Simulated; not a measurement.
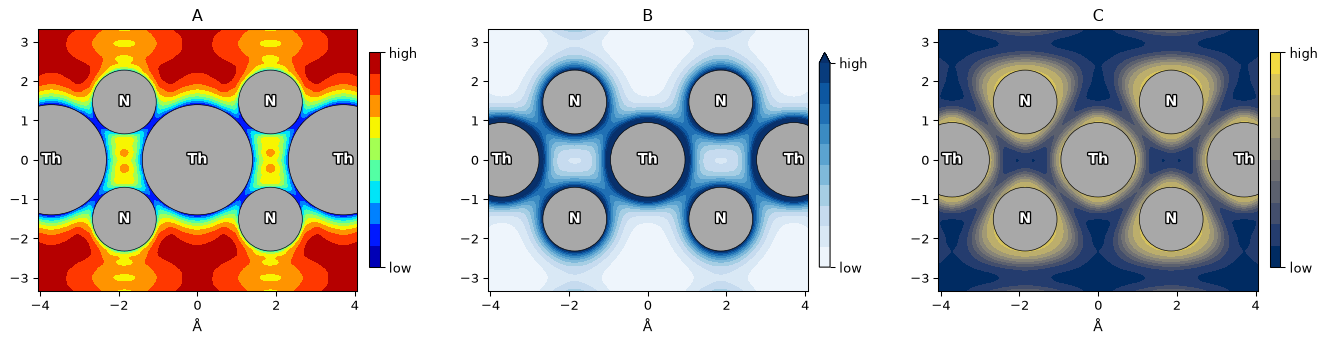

ThN: 3 fields on the (010) plane of the standardised cell, with unlabelled colour scales. Grey discs cover the atomic cores.

Space group Pmm2; started from the PtS prototype, which need not be the ambient phase; changed on purpose from its base cell (atom 2 (Th) moved 0.02 A along z).

The calculation used DFT PBEsol, scalar-relativistic, plane waves, PAW.

```xyz
4
Lattice="3.7135 0.0000 0.0000 0.0000 3.7135 0.0000 0.0000 0.0000 5.9564" Properties=species:S:1:pos:R:3 pbc="T T T"
Th    0.0000    1.8568    4.4573
Th    1.8568    0.0000    1.4991
N     0.0000    0.0000    5.9464
N     0.0000    0.0000    2.9682
```

Question: Which field does each panel show? The fields are: electron localisation function, electrostatic potential energy of an electron and valence pseudo-density.

Answer: Panel A: electrostatic potential energy of an electron (low next to the atoms, rising into the space between them). Panel B: valence pseudo-density. Panel C: electron localisation function. From the grid: Th–N (2.37 Å): ρ at the midpoint is about 0.62 e/Å³; the ELF peaks at about 0.80 in the valence shell of N, 0.6 Å from its nucleus, and drops to about 0.30 between the two atoms.

Cost: the PBEsol single point behind this (4 atoms in its input) took 11 s of wall time on 4 threads of Arm Neoverse N1, with a peak memory of 0.5 GiB. Command: `dft run input.yaml --threads 4 --pin off --max-ram 4096MiB --backend cpu --events-out ev --progress --plain --runs-dir out`. The host was shared, and the program was a development build.
